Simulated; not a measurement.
Input of the run:

```
crystal:
  lattice:
    - [0.0, 3.1002856324, 3.1002856324]
    - [3.1002856324, 0.0, 3.1002856324]
    - [3.1002856324, 3.1002856324, 0.0]
  atoms:
    - { symbol: Mn, position: [0.0, 0.0, 0.0], spin: 4.53 }
    - { symbol: Sb, position: [0.25, 0.25, 0.25] }
basis:
  ecutwfc: 500
  ecutrho_ratio: 4
kpoints:
  mp_grid: { grid: [10, 10, 10] }
  band_path:
    path:
      - [[0.0, 0.0, 0.0], [-0.5, -0.5, 0.0], [-0.375, -0.375, 0.25]]
      - [[-0.375, 0.0, 0.375], [0.0, 0.0, 0.0], [0.0, 0.0, 0.5], [-0.5, -0.25, 0.25], [-0.5, -0.5, 0.0]]
    npoints: 14
hamiltonian:
  xc: r2scan
scf:
  occupations: { method: gaussian, width: 0.05 }
  n_extra_bands: 14
output:
  forces: true
  stress: true
  eigenvalues: true
  populations: true
  dos: { projected: true, de: 0.02, nscf_kmesh: { grid: [15, 15, 15] } }
  bader: true
  write_density: true
  write_potential: true
  elf: true
  volumetric_format: npy
magnetization:
  spin_polarized: true
checkpoint:
  read: start.run
  write: ck
  compress: false
  write_wavefunctions: false
  write_every: 100000
```

Run as:
```bash
dft run input.yaml --threads 2 --pin off --max-ram 2662MiB --backend cpu --events-out ev --progress --plain --runs-dir out
```

What does the calculation give for the electronic structure? The path is Γ–X–U|K–Γ–L–W–X.

A half-metal: spin-up bands cross the Fermi level, while the spin-down bands leave a gap of 1.99 eV along the path around it. The cell's moment is 4.0 μB, a whole number as a half-metal requires. Bands cross the Fermi level on Γ–X, K–Γ, Γ–L and L–W, and not on X–U and W–X. At Γ the nearest levels lie 1.22 eV below and 1.80 eV above the Fermi level. The density of states at the Fermi level is about 0.74 per eV and cell (mean within 0.25 eV), or 0.37 per atom.

The structure was built from a prototype or by substitution, so it need not be a known phase.

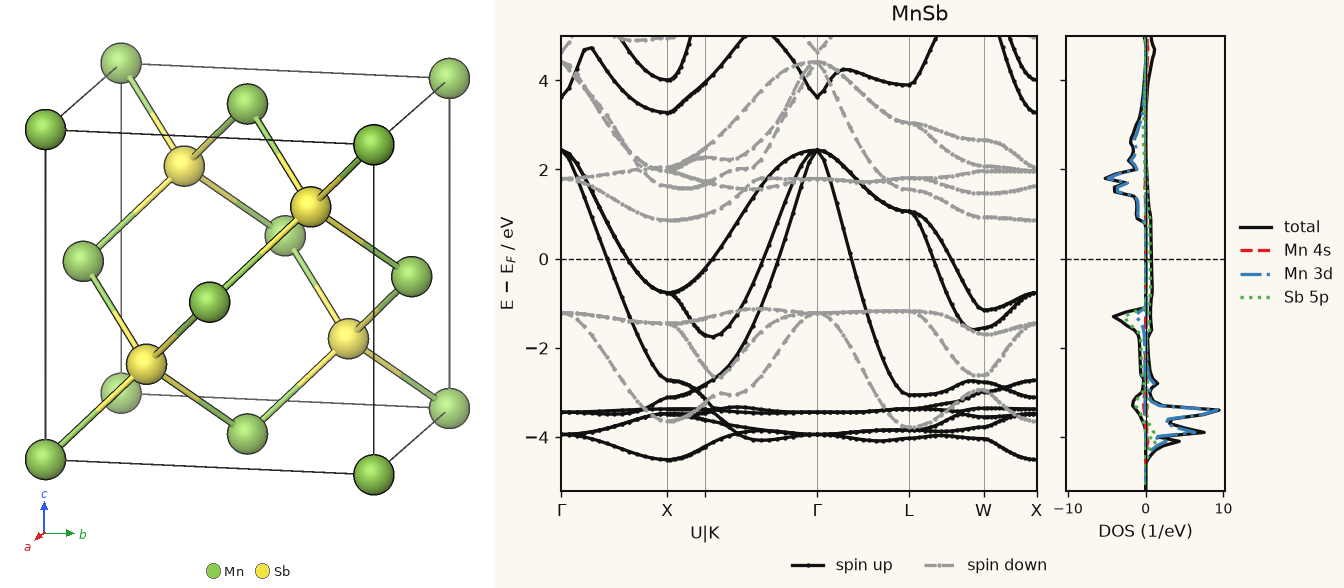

Band structure and density of states, beside the structure. Energies are counted from the Fermi level. The partial curves are projected on Löwdin-orthogonalised atomic shells. Spin-down states are drawn negative.

Timing: the run behind this (2 atoms in its input, 2 SCF iterations) needed 56 s (wall time) on 2 threads of Arm Neoverse V2, with a peak memory of 0.59 GiB. The host was shared with other jobs. The program was a development build.
